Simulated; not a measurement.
Run report: Rh, geometry relaxation (part 2 of 2)

Continued. System: Rh (P6₃/mmc, 2 atoms in the cell). Method: DFT, PBE, plane waves (420 eV) with PAW, scalar-relativistic, spin-polarised; cutoff 420 eV, 13×13×7 k-mesh, Fermi–Dirac smearing of 0.05 eV, collinear spins. The structure was built on a prototype by a generator; it need not be a known phase.

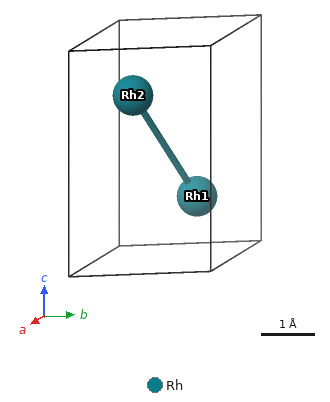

Fig. 1: The geometry at step 2 of the log (ball-and-stick view of the cell of the calculation, seen slightly off an axis; atoms are numbered from 1 in the order of the input).

**What the program printed, continued**
```
SCF iter   1: F=—  HF=-12805.713133 eV  |F-HF|=—  |Δ(HF+E_count)|=         —  Δρ=1.73e-4 (↑1.25e-4 ↓1.73e-4)  dr2=1.39e-5  dr2_m=9.90e-7  M=0.003 μB ∫|m|=0.003 μB  β_m=0.65  ethr=5.13e-8  ⟨swp⟩=2.1  Hψ=18272  notcnv=0
preconditioner: auto → none  [metal: Δε(μ)=0.006 eV  Ē_g=8.987 eV  σ=0.050 eV  W_gap=0.03  n_scr=2 (ndim 8)  ℏωp=29.7 eV  f_vac=0.000  D(μ)=3.69/eV (n_scr^D=54)]
SCF iter   2: F=—  HF=-12805.713130 eV  |F-HF|=—  |Δ(HF+E_count)|=   2.69e-6  Δρ=9.84e-5 (↑8.40e-5 ↓9.84e-5)  dr2=5.73e-6  dr2_m=2.59e-7  M=0.002 μB ∫|m|=0.002 μB  β_m=0.37  ethr=4.09e-8  ⟨swp⟩=2.0  Hψ=6104  notcnv=0
SCF iter   3: F=—  HF=-12805.713129 eV  |F-HF|=—  |Δ(HF+E_count)|=   1.28e-6  Δρ=4.81e-5 (↑4.81e-5 ↓3.86e-5)  dr2=2.88e-7  dr2_m=1.99e-7  M=0.002 μB ∫|m|=0.002 μB  β_m=0.58  ethr=1.69e-8  ⟨swp⟩=2.1  Hψ=5385  notcnv=0
SCF iter   4: F=—  HF=-12805.713131 eV  |F-HF|=—  |Δ(HF+E_count)|=   2.55e-6  Δρ=3.68e-5 (↑2.60e-5 ↓3.68e-5)  dr2=9.60e-8  dr2_m=2.25e-7  M=0.001 μB ∫|m|=0.001 μB  β_m=0.79  ethr=8.48e-10  ⟨swp⟩=2.4  Hψ=6460  notcnv=0
SCF iter   5: F=—  HF=-12805.713132 eV  |F-HF|=—  |Δ(HF+E_count)|=   1.18e-6  Δρ=9.01e-6 (↑8.42e-6 ↓9.01e-6)  dr2=2.18e-8  dr2_m=4.38e-9  M=0.000 μB ∫|m|=0.000 μB  β_m=0.71  ethr=2.82e-10  ⟨swp⟩=2.0  Hψ=6467  notcnv=0
iter 6 did not close the SCF: its close was put off for a magnetic moment that had not settled (scf_convergence_deferred on its scf_iter line)
SCF iter   6: F=-12805.713132 eV  HF=-12805.713132 eV  |F-HF|=4.40e-9  |Δ(HF+E_count)|=   1.37e-8  Δρ=4.29e-6 (↑2.90e-6 ↓4.29e-6)  dr2=6.99e-9  dr2_m=4.70e-10  M=0.000 μB ∫|m|=0.000 μB  β_m=0.85  ethr=6.41e-11  ⟨swp⟩=1.3  Hψ=10715  notcnv=0
SCF iter   7: F=-12805.713132 eV  HF=-12805.713132 eV  |F-HF|=1.38e-10  |Δ(HF+E_count)|=   1.24e-9  Δρ=8.34e-7 (↑7.51e-7 ↓8.34e-7)  dr2=2.46e-10  dr2_m=1.71e-11  M=0.000 μB ∫|m|=0.000 μB  ethr=2.06e-11  ⟨swp⟩=1.1  Hψ=9826  notcnv=0
the starting moments were not kept: the SCF closed with an absolute magnetisation of 1.8e-5 μB, where they sum to 2 μB in size (2 sites). That is at most 0.1 of that sum. Measured as dr2_m measures the in/out step, that magnetisation stands 1.1e-10 eV from none, at or under the dr2_threshold of 2.0e-7 eV: it is no larger than a step whose dr2_m would equal this threshold.
SCF 4 converged in 7 iterations: F = -12805.713132 eV  dr2 = 2.46e-10
relax step   4: F+E_penalty+E_count = -12805.71313239 eV  Δ(F+E_penalty+E_count) = -1.060e-4 eV  max|allowed force component| = 2.082e-17 eV/Å  Δτ_max = 0.0000 Å  P = +0.009 GPa  Ω = 28.207 Å³  energy of the carried Pulay correction = -4.852e-4 eV  (7 SCF iters, dr2 threshold 2.00e-7 eV, accepted)
Crystal: 2 atoms, lattice volume = 28.208 Å³
iter 1 solved again at ethr=6.46e-9 eV; its pass at ethr=3.10e-3 eV (dr2=2.19e-6 eV) is discarded
SCF iter   1: F=—  HF=-12805.713137 eV  |F-HF|=—  |Δ(HF+E_count)|=         —  Δρ=6.63e-5 (↑6.63e-5 ↓5.15e-5)  dr2=6.68e-7  dr2_m=9.72e-8  M=-0.000 μB ∫|m|=0.000 μB  β_m=0.65  ethr=6.46e-9  ⟨swp⟩=2.0  Hψ=17986  notcnv=0
preconditioner: auto → none  [metal: Δε(μ)=0.010 eV  Ē_g=8.986 eV  σ=0.050 eV  W_gap=0.05  n_scr=2 (ndim 8)  ℏωp=29.7 eV  f_vac=0.000  D(μ)=3.70/eV (n_scr^D=54)]
SCF iter   2: F=—  HF=-12805.713137 eV  |F-HF|=—  |Δ(HF+E_count)|=   1.80e-7  Δρ=2.22e-5 (↑2.22e-5 ↓1.67e-5)  dr2=5.43e-8  dr2_m=2.65e-8  M=-0.000 μB ∫|m|=0.000 μB  β_m=0.58  ethr=1.97e-9  ⟨swp⟩=2.5  Hψ=6700  notcnv=0
SCF iter   3: F=—  HF=-12805.713138 eV  |F-HF|=—  |Δ(HF+E_count)|=   5.38e-8  Δρ=7.15e-6 (↑7.15e-6 ↓4.99e-6)  dr2=7.98e-9  dr2_m=4.61e-9  M=-0.000 μB ∫|m|=0.000 μB  β_m=0.58  ethr=1.60e-10  ⟨swp⟩=2.1  Hψ=5774  notcnv=0
iter 4 did not close the SCF: its close was put off for a magnetic moment that had not settled (scf_convergence_deferred on its scf_iter line)
SCF iter   4: F=-12805.713138 eV  HF=-12805.713138 eV  |F-HF|=2.40e-10  |Δ(HF+E_count)|=   4.09e-9  Δρ=2.63e-6 (↑2.63e-6 ↓1.30e-6)  dr2=3.81e-10  dr2_m=8.03e-10  M=-0.000 μB ∫|m|=0.000 μB  β_m=0.68  ethr=2.35e-11  ⟨swp⟩=1.9  Hψ=11240  notcnv=0
SCF iter   5: F=-12805.713138 eV  HF=-12805.713138 eV  |F-HF|=2.18e-11  |Δ(HF+E_count)|=  4.73e-10  Δρ=5.28e-7 (↑5.28e-7 ↓3.20e-7)  dr2=5.36e-11  dr2_m=1.59e-11  M=-0.000 μB ∫|m|=0.000 μB  ethr=1.12e-12  ⟨swp⟩=1.0  Hψ=10526  notcnv=0
the starting moments were not kept: the SCF closed with an absolute magnetisation of 7.0e-6 μB, where they sum to 2 μB in size (2 sites). That is at most 0.1 of that sum. Measured as dr2_m measures the in/out step, that magnetisation stands 1.6e-11 eV from none, at or under the dr2_threshold of 2.3e-8 eV: it is no larger than a step whose dr2_m would equal this threshold.
SCF 5 converged in 5 iterations: F = -12805.713138 eV  dr2 = 5.36e-11
relax step   5: F+E_penalty+E_count = -12805.71313751 eV  Δ(F+E_penalty+E_count) = -5.123e-6 eV  max|allowed force component| = 2.313e-17 eV/Å  Δτ_max = 0.0000 Å  P = +0.001 GPa  Ω = 28.208 Å³  energy of the carried Pulay correction = -4.860e-4 eV  (5 SCF iters, dr2 threshold 2.31e-8 eV, accepted)
Basis set: ecut = 420 eV, 549 PW (Γ), exchange–correlation on 40×40×60 points (8 copies of the dense FFT grid, shifted against one another)
Initial wavefunctions: pseudopotential atomic-orbital guess (no wavefunctions were taken with the density)
iter 1 solved again at ethr=7.79e-9 eV; its pass at ethr=3.10e-3 eV (dr2=2.65e-6 eV) is discarded
SCF iter   1: F=—  HF=-12805.713519 eV  |F-HF|=—  |Δ(HF+E_count)|=         —  Δρ=1.96e-4 (↑1.96e-4 ↓1.96e-4)  dr2=1.14e-6  dr2_m=2.75e-11  M=-0.000 μB ∫|m|=0.000 μB  β_m=0.65  ethr=7.79e-9  ⟨swp⟩=3.9  Hψ=26349  notcnv=0
SCF iter   2: F=—  HF=-12805.713597 eV  |F-HF|=—  |Δ(HF+E_count)|=   7.81e-5  Δρ=6.91e-5 (↑6.91e-5 ↓6.91e-5)  dr2=2.19e-7  dr2_m=5.21e-12  M=-0.000 μB ∫|m|=0.000 μB  β_m=0.56  ethr=3.34e-9  ⟨swp⟩=2.4  Hψ=6654  notcnv=0
SCF iter   3: F=—  HF=-12805.713606 eV  |F-HF|=—  |Δ(HF+E_count)|=   8.75e-6  Δρ=3.03e-5 (↑3.03e-5 ↓3.03e-5)  dr2=3.05e-8  dr2_m=1.92e-12  M=-0.000 μB ∫|m|=0.000 μB  β_m=0.59  ethr=6.44e-10  ⟨swp⟩=2.0  Hψ=5168  notcnv=0
SCF iter   4: F=—  HF=-12805.713608 eV  |F-HF|=—  |Δ(HF+E_count)|=   2.11e-6  Δρ=9.62e-7 (↑9.62e-7 ↓9.34e-7)  dr2=3.29e-10  dr2_m=4.81e-13  M=-0.000 μB ∫|m|=0.000 μB  β_m=0.72  ethr=8.98e-11  ⟨swp⟩=2.1  Hψ=6597  notcnv=0
SCF iter   5: F=—  HF=-12805.713608 eV  |F-HF|=—  |Δ(HF+E_count)|=   8.39e-8  Δρ=1.37e-7 (↑1.37e-7 ↓8.46e-8)  dr2=8.72e-12  dr2_m=4.13e-13  M=-0.000 μB ∫|m|=0.000 μB  β_m=0.85  ethr=1.00e-12  ⟨swp⟩=2.5  Hψ=6144  notcnv=0
SCF iter   6: F=—  HF=-12805.713608 eV  |F-HF|=—  |Δ(HF+E_count)|=  8.37e-11  Δρ=8.80e-8 (↑8.80e-8 ↓6.17e-8)  dr2=5.79e-12  dr2_m=6.50e-14  M=-0.000 μB ∫|m|=0.000 μB  β_m=0.92  ethr=1.00e-12  ⟨swp⟩=1.0  Hψ=3696  notcnv=0
SCF iter   7: F=-12805.713608 eV  HF=-12805.713608 eV  |F-HF|=0.00e0  |Δ(HF+E_count)|=  1.82e-11  Δρ=5.68e-8 (↑5.68e-8 ↓5.35e-8)  dr2=3.45e-12  dr2_m=8.92e-16  M=-0.000 μB ∫|m|=0.000 μB  ethr=1.00e-12  ⟨swp⟩=3.1  Hψ=13886  notcnv=0
the starting moments were not kept: the SCF closed with an absolute magnetisation of 1.6e-7 μB, where they sum to 2 μB in size (2 sites). That is at most 0.1 of that sum. Measured as dr2_m measures the in/out step, that magnetisation stands 9.1e-15 eV from none, at or under the dr2_threshold of 2.0e-11 eV: it is no larger than a step whose dr2_m would equal this threshold.
SCF 6 converged in 7 iterations: F = -12805.713608 eV  dr2 = 3.45e-12
relax step   6: F+E_penalty+E_count = -12805.71360793 eV  Δ(F+E_penalty+E_count) = -4.704e-4 eV  max|allowed force component| = 3.007e-17 eV/Å  Δτ_max = 0.0000 Å  P = -0.003 GPa  Ω = 28.208 Å³  stress off target by 8.51e-3 GPa  SCF on the basis re-selected at this cell (its energy is not comparable with the rows above)  (7 SCF iters)
```

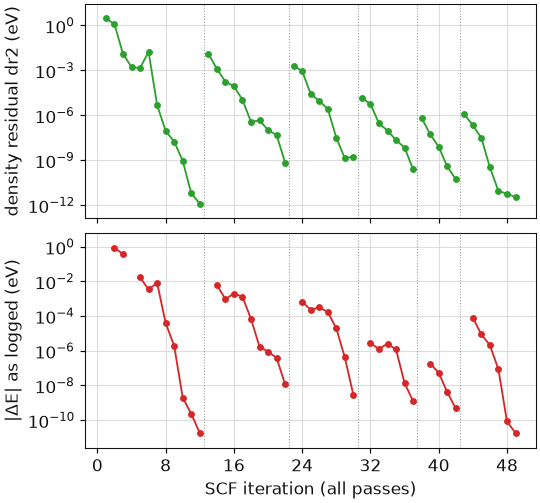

Fig. 2: Convergence of the self-consistent field: density residual dr2 and size of the energy change against the SCF iteration. The dotted lines part the SCF passes of the relaxation: geometry steps, rejected trials and re-solves on a re-selected basis. The 6 passes take 5 to 12 iterations each, 49 in all.

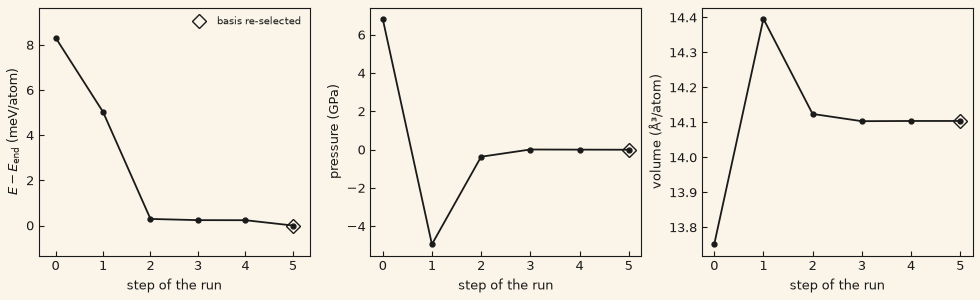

Fig. 3: Progress of the relaxation, step by step (the first geometry is step 0 here and step 1 in the log).

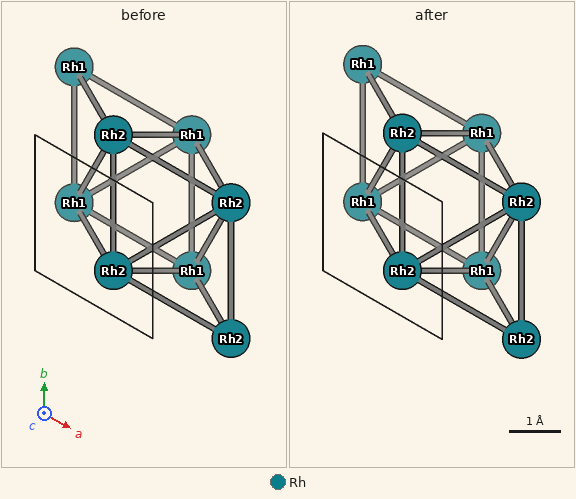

Fig. 4: Before (left) and after (right) the relaxation, at one scale (ball-and-stick view of the cell of the calculation, repeated 2 × 2 × 1, along the c axis). The energy falls by 8.1 meV per atom in 4 geometry steps. All forces vanish by symmetry, so only the cell relaxes. The pressure goes from 6.83 to 0.00 GPa. No atom moves by more than 0.005 Å relative to the cell. Cell: a = b 2.689 → 2.723 Å (+1.2 %), c 4.391 → 4.394 Å (+0.1 %). Volume +2.6 %. Among the contacts that change: Rh1–Rh1 2.689 → 2.723 Å, Rh1–Rh2 2.689 → 2.701 Å. The space group stays P6_3/mmc (No. 194). A last SCF at the same geometry on a re-selected plane-wave basis shifts the energy by −0.2 meV per atom. (Atoms are counted from 1 in the order of the input.)

```
basis re-selected at this cell: Δ(F+E_penalty+E_count) = -4.704e-4 eV, ΔP = -0.004 GPa vs the last step (what re-selecting the basis moved, of the pressure what is left beyond the Pulay correction that the steps carried, after the strain that the cell walked since its last selection, with what the two solves' SCF thresholds leave and, on support functions, any second-order correction that the steps lacked; it is no measure of the basis error at this ecutwfc). The dense FFT grid was sized anew with the basis: this SCF ran on 20×20×30 points, the steps before it on 18×18×30, so part of this shift can come from that change (see relax.cell in the input reference). This SCF's stress stands 8.51e-3 GPa from its target on what of the cell is left free (relax.cell.stress_tol is 5.00e-2 GPa) and its largest allowed force component is 3.01e-17 eV/Å (relax.f_tol is 1.00e-2 eV/Å): within both
SCF converged after 7 iterations
Magnetization: -0.0000 μB (17.0000 up, 17.0000 down)
Absolute magnetization: 0.0000 μB (∫|ρ↑−ρ↓|, with the PAW one-centre terms)
Spin contamination: 0.0000 ħ² per cell (⟨S²⟩ above its minimum at these occupations)
Per-site moments (μB) at R_I (Å): [(-7.863816149157731e-8, 1.1143061197222734), (-7.863816185470756e-8, 1.1143061197222734)]
Free energy (F): -12805.713608 eV
Harris-Foulkes:  -12805.713608 eV  (|F-HF|=0.00e0)
Internal energy: -12805.683132 eV  (E = F + TS)
E sigma→0 (E₀):  -12805.698370 eV
Entropy (-TS):   -0.030476 eV (-15.238 meV/atom)
Fermi energy:    21.784818 eV
--- Per-component energies (eV) ---
  E_band       = -191.094783
  E_kinetic    = 1145.636462
  E_local      = -3190.660630  (includes V_loc(G=0)·N_el)
  E_nonlocal   = 709.325318
  E_hartree    = 1121.692337
  E_xc         = -443.417561
  E_vxc        = -556.620492  (∫ρ·V_xc dr)
  E_paw        = -7173.807188  (= ΣΔE_a)
  E_vpaw       = -542.161729  (= ΣTr[D̂ρ^β])
  E_aug_tail   = 0.001735  (compensation charges beyond the density's cutoff)
  E_ewald      = -4974.453605
  E_smearing   = -0.030476  (= −TS)
  E_closure    = 0.000000  (closes the sum)
  Σ components = -12805.713608   (vs F -12805.713608, Δ=0.00e0)
--- Forces (eV/Å), atoms counted from 1 ---
  atom   1  Rh    -0.00000000     0.00000000     0.00000000
  atom   2  Rh     0.00000000    -0.00000000     0.00000000
  max |Σ_I F_I| component: 9.25e-18 eV/Å
--- Stress (GPa, compression-positive) ---
       -0.000330       0.000000       0.000000
        0.000000      -0.000330       0.000000
        0.000000       0.000000      -0.008506
  P = ⅓ Tr σ = -0.0031 GPa (-0.031 kbar)
--- Relaxed structure (5 steps of the walk, 5 accepted, 1 SCFs on fresh bases) ---
  F+E_penalty+E_count = -12805.71360793 eV   max|allowed force component| = 3.007e-17 eV/Å   (the final SCF, on the basis selected at the relaxed cell)
  cell:  # Å, volume = 28.2083 Å³
    - [2.722752025583325, -2.9227712688492645e-11, 0.0]
    - [-1.3613760127663506, 2.3579724223753113, 0.0]
    - [0.0, 0.0, 4.393702644777695]
  atoms:
    - { symbol: Rh, position: [0.33333333333333326, 0.6666666666666665, 0.24999999999999997] }
    - { symbol: Rh, position: [0.6666666666666666, 0.3333333333333333, 0.7499999999999999] }
```

**Trajectory as extended XYZ (Å, eV, eV/Å), 6 frames, from step=1 to step=6**
```
2
Lattice="2.6892 0.0000 0.0000 -1.3446 2.3289 0.0000 0.0000 0.0000 4.3915" Properties=species:S:1:pos:R:3:forces:R:3 step=1 energy=-12805.69695 pressure_GPa=6.83
Rh    0.0000    1.5526    1.0979    0.0000   0.0000   0.0000
Rh    1.3446    0.7763    3.2936    0.0000   0.0000   0.0000
2
Lattice="2.7411 0.0000 0.0000 -1.3705 2.3738 0.0000 0.0000 0.0000 4.4249" Properties=species:S:1:pos:R:3:forces:R:3 step=2 energy=-12805.70354 pressure_GPa=-4.94
Rh    0.0000    1.5826    1.1062    0.0000   0.0000   0.0000
Rh    1.3705    0.7913    3.3187    0.0000   0.0000   0.0000
2
Lattice="2.7226 0.0000 0.0000 -1.3613 2.3579 0.0000 0.0000 0.0000 4.4004" Properties=species:S:1:pos:R:3:forces:R:3 step=3 energy=-12805.71303 pressure_GPa=-0.37
Rh    0.0000    1.5719    1.1001    0.0000   0.0000   0.0000
Rh    1.3613    0.7860    3.3003    0.0000   0.0000   0.0000
2
Lattice="2.7222 0.0000 0.0000 -1.3611 2.3575 0.0000 0.0000 0.0000 4.3954" Properties=species:S:1:pos:R:3:forces:R:3 step=4 energy=-12805.71313 pressure_GPa=0.01
Rh    0.0000    1.5716    1.0989    0.0000   0.0000   0.0000
Rh    1.3611    0.7858    3.2966    0.0000   0.0000   0.0000
2
Lattice="2.7228 0.0000 0.0000 -1.3614 2.3580 0.0000 0.0000 0.0000 4.3937" Properties=species:S:1:pos:R:3:forces:R:3 step=5 energy=-12805.71314 pressure_GPa=0.00
Rh    0.0000    1.5720    1.0984    0.0000   0.0000   0.0000
Rh    1.3614    0.7860    3.2953    0.0000   0.0000   0.0000
2
Lattice="2.7228 0.0000 0.0000 -1.3614 2.3580 0.0000 0.0000 0.0000 4.3937" Properties=species:S:1:pos:R:3:forces:R:3 step=6 energy=-12805.71361 pressure_GPa=-0.00
Rh    0.0000    1.5720    1.0984    0.0000   0.0000   0.0000
Rh    1.3614    0.7860    3.2953    0.0000   0.0000   0.0000
```

The run was set up as follows.

**The input**
```yaml
crystal:
  lattice:
    - [2.6891940459, 0.0, 0.0]
    - [-1.3445970229, 2.3289103594, 0.0]
    - [0.0, 0.0, 4.3914538769]
  atoms:
    - { symbol: Rh, position: [0.3333333333, 0.6666666667, 0.25], spin: 1.0 }
    - { symbol: Rh, position: [0.6666666667, 0.3333333333, 0.75], spin: 1.0 }
hamiltonian:
  xc: pbe
  pseudopotentials:
    kind: paw
    paw:
      Rh: "pseudopotentials/Rh.paw"
basis:
  ecutwfc: 420
  fft_grid_basis: typed
kpoints:
  mp_grid: { grid: [13, 13, 7], shift: [0, 0, 0] }
magnetization:
  spin_polarized: true
scf:
  occupations: { method: fermi_dirac, width: 0.05 }
relax:
  max_steps: 60
  f_tol: 0.01
  cell: {}
```

**Results in brief**

- outcome: converged
- space group (tolerance 0.01 Å): P6₃/mmc (194)
- electrons treated: 34
- free energy: −12805.7136 eV
- Fermi energy: 21.785 eV
- net moment of the cell: 0.00 μB
- integrated absolute moment: 0.00 μB
- pressure: 0.00 GPa
- final volume: 28.21 Å³
- largest force (length of the vector) at the end: under 0.001 eV/Å
- final cell: a = 2.723 Å, b = 2.723 Å, c = 4.394 Å, α = 90.00°, β = 90.00°, γ = 120.00°
- hardware: 2 threads of an x86-64 CPU, shared host
- wall time: 16 s (CPU time 30 s)
- peak memory: 0.41 GiB

**Notes**

Warnings of the run: starting moments were lost or changed.
